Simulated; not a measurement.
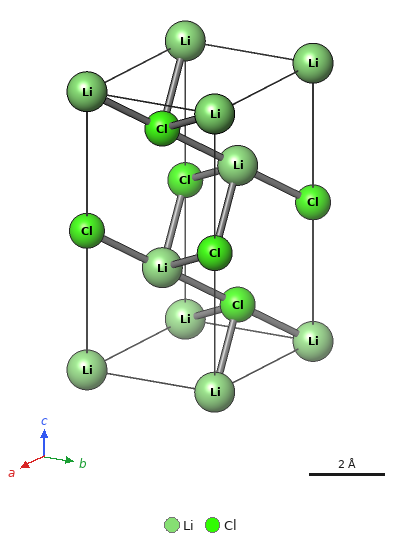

The structure as given in the input (ball-and-stick view of the cell 3 times as large as that of the calculation, set on its symmetry axes, seen at an oblique angle).

Band-structure calculation, with input and output: LiCl

- system: LiCl (2 atoms in the cell)
- method: DFT, PBE, plane waves, PAW, no spin polarisation

The structure was built on a prototype by a generator. The geometry comes from this level: r2SCAN (a point of a series of strains). It belongs to a series of runs on one base structure; here: shear_111 strain +2.4%.

The program's output:
```
scf.n_extra_bands = 4 over 5 filled bands (N_el = 10.0): the run solves 9 bands
Engine: dft, aarch64-unknown-linux-gnu
Pseudopotentials: kind: paw
Pseudopotential: Li, paw, valence charge 3, recommended cutoff 420 eV (normal), Li.paw
Pseudopotential: Cl, paw, valence charge 7, recommended cutoff 420 eV (normal), Cl.paw
Functional definition: PBE
  parameter kappa = 0.804
  parameter beta = 0.06672455060314922
  exchange = pbe_x(kappa = kappa, mu = beta*pi^2/3)
  correlation = pbe_c(beta = beta)
Crystal: 2 atoms, lattice volume = 34.207 Å³
Basis set: ecut = 420 eV, 665 PW (Γ), exchange–correlation on 50×50×50 points (8 copies of the dense FFT grid, shifted against one another)
Bands: 9, of which v1, the nominal top of the filled ones, is band 5 counted from 1 (4 counted from 0)
Symmetry: 12 space group operations
Space group: R-3m (ITA 166), of the structure as read, at distance tolerance 3.2e-5 Å
k-points: 65 of 512
Non-local potential: Li, projectors of the file, l = 0: 3, l = 1: 2, l = 2: 1
Non-local potential: Cl, projectors of the file, l = 0: 2, l = 1: 2, l = 2: 2
PAW form: soft (Blöchl's): semilocal exchange-correlation on the pseudo side does not see the compensation charge
PAW one-centre angular grid: Li, 110 points (default); XC on 64 Gauss nodes
PAW one-centre angular grid: Cl, 110 points (default); XC on 64 Gauss nodes
Initial density: superposition of atomic densities (neutral atoms: chi_scale 0, normalization atom), corrected by the library's trained network
Initial wavefunctions: pseudopotential atomic-orbital guess
Functional: x = pbe(κ = 0.804, μ = 0.2195149727645171), c = pbe(β = 0.06672455060314922)
SCF iter   1: F=—  HF=-1287.831958 eV  |F-HF|=—  |Δ(HF+E_count)|=         —  Δρ=2.54e-4  dr2=2.23e-5  ethr=1.77e-3  ⟨swp⟩=6.9  Hψ=4194  notcnv=0
preconditioner: auto → none  [insulator: Δε(μ)=6.200 eV  Ē_g=14.051 eV  σ=0.020 eV  W_gap=1.00  n_scr=8 (ndim 8)  ℏωp=18.0 eV  f_vac=0.000  D(μ)=0.00/eV (n_scr^D=0)  ε∞_Penn≈2.6]
SCF iter   2: F=—  HF=-1287.831852 eV  |F-HF|=—  |Δ(HF+E_count)|=   1.07e-4  Δρ=2.80e-4  dr2=4.10e-5  ethr=2.23e-7  ⟨swp⟩=2.7  Hψ=1592  notcnv=0
SCF iter   3: F=—  HF=-1287.831833 eV  |F-HF|=—  |Δ(HF+E_count)|=   1.83e-5  Δρ=1.32e-4  dr2=8.59e-6  ethr=2.23e-7  ⟨swp⟩=2.4  Hψ=791  notcnv=0
SCF iter   4: F=—  HF=-1287.831827 eV  |F-HF|=—  |Δ(HF+E_count)|=   6.44e-6  Δρ=6.48e-5  dr2=1.99e-6  ethr=8.59e-8  ⟨swp⟩=2.0  Hψ=845  notcnv=0
SCF iter   5: F=—  HF=-1287.831826 eV  |F-HF|=—  |Δ(HF+E_count)|=   6.20e-7  Δρ=2.49e-5  dr2=3.09e-7  ethr=1.99e-8  ⟨swp⟩=2.0  Hψ=786  notcnv=0
SCF iter   6: F=-1287.831826 eV  HF=-1287.831826 eV  |F-HF|=1.80e-8  |Δ(HF+E_count)|=   1.01e-7  Δρ=6.94e-6  dr2=2.52e-8  ethr=1.00e-9  ⟨swp⟩=2.1  Hψ=2021  notcnv=0
SCF 1 converged in 6 iterations: F = -1287.831826 eV  dr2 = 2.52e-8
  greatest PAW one-centre occupation: 1.000 electrons in one spin orbital (limit 2), on the Li atom at site 0 (counted from 0), in its partial waves of l = 0
```

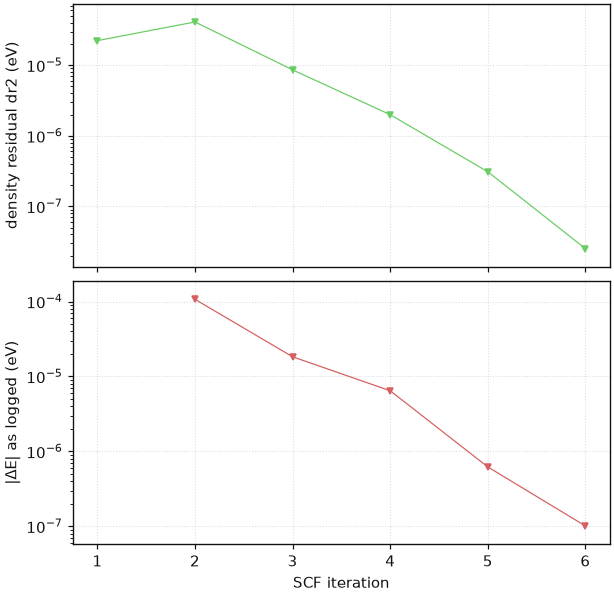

Convergence of the self-consistent field: density residual dr2 and size of the energy change against the SCF iteration. The residual falls almost steadily, with no more than small rises.

```
NSCF: frozen V_eff on 7 k-points
SCF converged after 6 iterations
Free energy (F): -1287.831826 eV
Harris-Foulkes:  -1287.831826 eV  (|F-HF|=1.80e-8)
Internal energy: -1287.831826 eV  (E = F + TS)
E sigma→0 (E₀):  -1287.831826 eV
Fermi energy:    4.754345 eV
--- Per-component energies (eV) ---
  E_band       = -104.229107
  E_kinetic    = 183.595489
  E_local      = -327.793297  (includes V_loc(G=0)·N_el)
  E_nonlocal   = -4.754872
  E_hartree    = 95.656268
  E_xc         = -118.610381
  E_vxc        = -136.845962  (∫ρ·V_xc dr)
  E_paw        = -680.419836  (= ΣΔE_a)
  E_vpaw       = -9.740951  (= ΣTr[D̂ρ^β])
  E_aug_tail   = 0.000090  (compensation charges beyond the density's cutoff)
  E_ewald      = -435.505288
  E_smearing   = -0.000000  (= −TS)
  E_closure    = -0.000000  (closes the sum)
  Σ components = -1287.831826   (vs F -1287.831826, Δ=0.00e0)
--- Forces (eV/Å), atoms counted from 1 ---
  atom   1  Li     0.00000000    -0.00000000     0.00000000
  atom   2  Cl    -0.00000000    -0.00000000     0.00000000
  max |Σ_I F_I| component: 2.76e-30 eV/Å
--- Stress (GPa, compression-positive) ---
       -0.042105      -0.407804      -0.407804
       -0.407804      -0.042105      -0.407804
       -0.407804      -0.407804      -0.042105
  P = ⅓ Tr σ = -0.0421 GPa (-0.421 kbar)
--- Band table (eV; the first three rows and the last of 65) ---
  k-point 0: bands = ["-41.9427", "-11.7615", "1.4925", "1.6378", "1.6378", "7.8346", "13.1276", "13.4968", "13.4968"]
  k-point 1: bands = ["-41.9423", "-11.6864", "1.0977", "1.4741", "1.5921", "8.2933", "12.6798", "13.1394", "13.3852"]
  k-point 2: bands = ["-41.9414", "-11.4952", "0.0574", "1.3872", "1.4875", "8.7287", "12.0575", "12.2338", "12.5062"]
  k-point 64: bands = ["-41.9403", "-11.2491", "-1.1942", "1.4126", "1.4126", "8.4316", "11.1802", "11.1802", "14.2223"]
```

File bands.tsv:
```
# k_distance	band_0	band_1	band_2	band_3	band_4	band_5	band_6	band_7	band_8
# fermi_ev = 4.754345
# lock_threshold_ev = 1e-6
# [0, 0, 0] at k_distance = 0.000000
# [0.5, 0, 0.5] at k_distance = 1.219484
# [0.625, 0.25, 0.625] at k_distance = 1.647214
# [0.375, 0.375, 0.75] at k_distance = 2.399873
# [0.5, 0.5, 0.5] at k_distance = 3.152533
# [0.5, 0.25, 0.75] at k_distance = 4.021628
# [0.0625, 0.0625, 0.119792] at k_distance = 5.184287
# levels_relative_to = fermi_ev
# free_energy_ev = -1287.831826
# largest_residual_norms_ev = 4.304e-4 7.597e-4 8.612e-4 1.134e-3 1.018e-3 3.831e-4 7.923e-4 8.452e-4 4.257e-4
0.000000	-46.697008	-16.515808	-3.261875	-3.116515	-3.116515	3.080260	8.373304	8.742472	8.742472
1.219484	-46.693693	-15.728634	-5.994958	-4.308899	-4.169501	4.617053	5.111116	9.137719	10.829120
1.647214	-46.693784	-15.762655	-5.594384	-4.933491	-3.911198	4.934721	6.562109	8.175814	8.537438
2.399873	-46.693784	-15.762655	-5.594384	-4.933491	-3.911198	4.934721	6.562109	8.175814	8.537438
3.152533	-46.694694	-16.003455	-5.948532	-3.341726	-3.341726	3.677293	6.425897	6.425897	9.467953
4.021628	-46.693675	-15.736641	-5.254459	-5.216465	-4.202091	6.251463	6.860808	7.131661	7.276662
5.184287	-46.696786	-16.471658	-3.524438	-3.234019	-3.115164	3.397737	7.952042	8.592706	8.878332
```

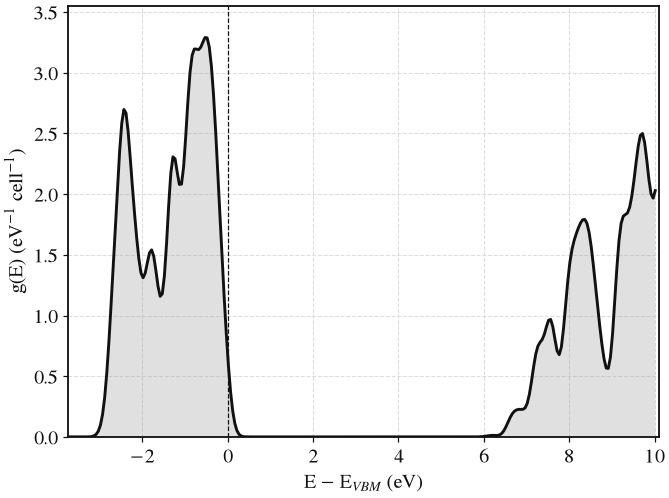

Density of states (the curve is built from the levels of the k mesh with Gaussians 0.3 eV wide, which also blur the band edges), with energies from the valence-band top. There is a gap of 6.20 eV on the k-point mesh. Small ripples come from the finite k-point mesh.

This output came from the following input.

The input:
```yaml
crystal:
  lattice:
    - [0.0412373968, 2.5972743894, 2.5972743894]
    - [2.5972743894, 0.0412373968, 2.5972743894]
    - [2.5972743894, 2.5972743894, 0.0412373968]
  atoms:
    - { symbol: Li, position: [0.0, 0.0, 0.0] }
    - { symbol: Cl, position: [0.5, 0.5, 0.5] }
kpoints:
  mp_grid: { grid: [8, 8, 8] }
  band_path:
    path:
      - [0.0, 0.0, 0.0]
      - [0.5, 0.0, 0.5]
      - [0.625, 0.25, 0.625]
      - [0.375, 0.375, 0.75]
      - [0.5, 0.5, 0.5]
      - [0.5, 0.25, 0.75]
      - [0.0625, 0.0625, 0.119792]
    npoints: 1
hamiltonian:
  xc: pbe
scf:
  occupations: { method: fermi_dirac, width: 0.02 }
  n_extra_bands: 4
output:
  forces: true
  stress: true
  eigenvalues: true
```

Run as:
```bash
dft run input.yaml --threads 4 --pin off --max-ram 3686MiB --backend cpu --events-out ev --progress --plain --runs-dir out
```

Summary:

```tsv
quantity	value
outcome	converged
space group (tolerance 0.01 Å)	R-3m (166)
electrons treated	10
free energy	−1287.8318 eV
Fermi energy	4.754 eV
gap on the k-point mesh	6.20 eV
pressure	−0.04 GPa
largest force (length of the vector)	under 0.001 eV/Å
hardware	4 threads of Arm Neoverse N1, 90 GiB of memory available, shared host
wall time	1.2 s (CPU time 3.1 s)
peak memory	0.29 GiB
```
